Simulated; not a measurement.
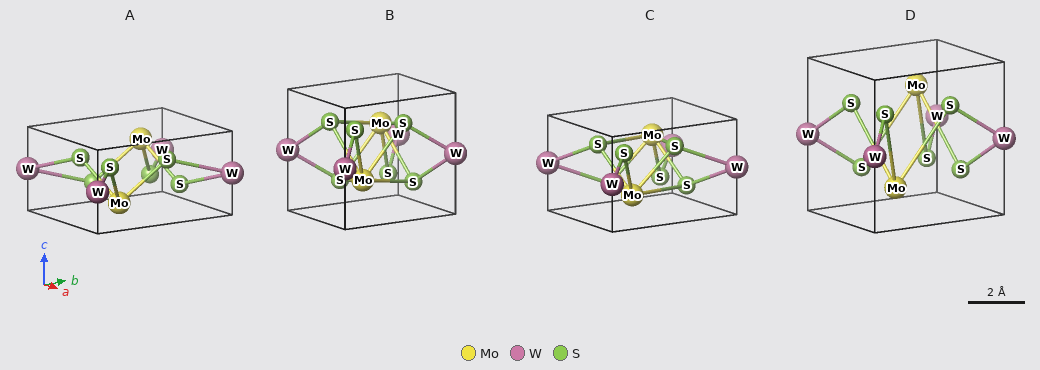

4 geometries from one relaxation of solid Mo2WS6 (built on the K2ReF6-164 type type), in shuffled order. A ball-and-stick model of the cell of the calculation, seen slightly off an axis.

Computed with DFT, PBEsol, plane waves, PAW. Settings: plane-wave cutoff 420 eV; k-point mesh 6 × 6 × 4; occupations fermi dirac; smearing width 0.03 eV; no spin polarisation; cell and atoms relaxed; force threshold 0.01 eV/Å; at most 120 steps.

Q: Order the frames from highest to lowest energy.

A: D, B, C, A. They are steps 0, 5, 11, 19, at +1700 meV per atom, +370 meV per atom, +216 meV per atom relative to the last. The largest moves relative to the cell, 0.36 Å, are those of S atoms. Largest moves by element: S 0.36 Å, Mo 0.02 Å. W stays in place. The volume changes by −40.6 %, with a = b 7.162 → 7.458 Å (+4.1 %), c 5.515 → 3.023 Å (−45.2 %). Near-neighbour distances that change, for instance: Mo–Mo 5.515 → 3.023 Å, W–W 5.515 → 3.023 Å, Mo–S 3.561 → 2.358 Å, Mo–S 3.354 → 2.378 Å. Bond angles that change, for instance: S–W–S 94.6° → 114.8°, S–W–S 85.4° → 65.2°. The space group stays P-3m1 (No. 164). After 17 accepted moves (19 points after the start) the energy has fallen by 1700 meV per atom. Largest force component: 0.37 eV/Å at the start, 0.0015 eV/Å at the end. Pressure: −15.62 GPa at the start and 0.01 GPa at the end. The line search rejected the trial step at point 6 of the run, counted from 0. The SCF was repeated once at an unchanged geometry on a basis and grid sized afresh for the cell, which shifted the energy by 0.2 meV per atom at most. Cost: 2.9 min on 4 threads of AMD EPYC (Zen 3), on a shared host, peak memory 0.81 GiB.
